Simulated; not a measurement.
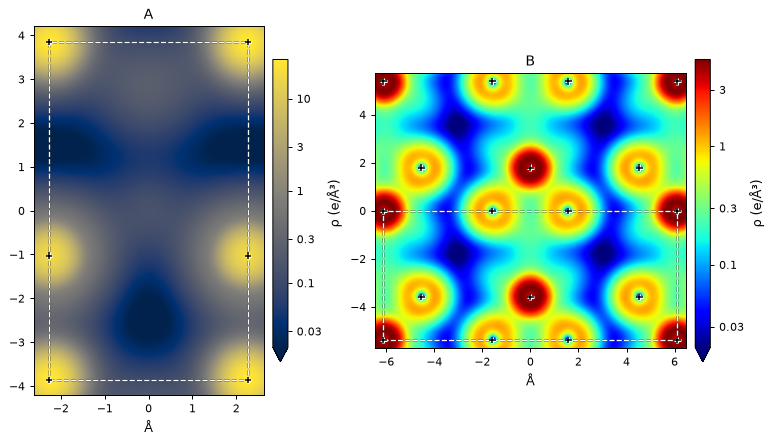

The valence pseudo-density of 2 systems, each on a plane through atoms (crosses mark nuclei in the plane).

Level of theory: DFT, PBE, plane waves, PAW.

System 1: WS₂, the (110) plane of the conventional cell. Space group P6₃/mmc; started from the 2H (MoS2) bulk prototype, which need not be the ambient phase; changed on purpose from its base cell (hydrostatic strain -2.0%); computed pressure about 9 GPa in this cell.

```
W S
1.0
     3.10655    0.00000    0.00000
    -1.55327    2.69035    0.00000
     0.00000    0.00000   12.24125
W S
2 4
Direct
  0.33333 0.66667 0.25000
  0.66667 0.33333 0.75000
  0.66667 0.33333 0.37918
  0.66667 0.33333 0.12082
  0.33333 0.66667 0.87918
  0.33333 0.66667 0.62082
```

System 2: CdTe, the (100) plane of the conventional cell. Space group P6₃mc; started from the wurtzite prototype, which need not be the ambient phase; changed on purpose from its base cell (epitaxial xy strain -2.0%); computed pressure about 2 GPa in this cell.

```
Cd Te
1.0
     4.54143    0.00000    0.00000
    -2.27071    3.93299    0.00000
     0.00000    0.00000    7.71084
Cd Te
2 2
Direct
  0.33333 0.66667 0.00387
  0.66667 0.33333 0.50387
  0.33333 0.66667 0.37113
  0.66667 0.33333 0.87113
```

**Which map belongs to which system?**

Panel A is system 2, CdTe: the plane holds Cd and Te. Cd–Te (2.83 Å): the density is about 0.34 e/Å³ at the midpoint. Panel B is system 1, WS₂: the plane holds W and S. W–S (2.39 Å): ρ is about 0.65 e/Å³ halfway.

Of two timed runs behind this (PBE single point; inputs of 4 to 6 atoms), the shorter took 3.3 s of wall time and the longer 4.9 s, on 2 threads of AMD EPYC 7R13 (Zen 3). Launch command: `dft run input.yaml --threads 2 --pin off --max-ram 29491MiB --backend cpu --events-out ev --progress --plain --runs-dir out`. The hosts were shared, so the times are rough. The program was a development build.
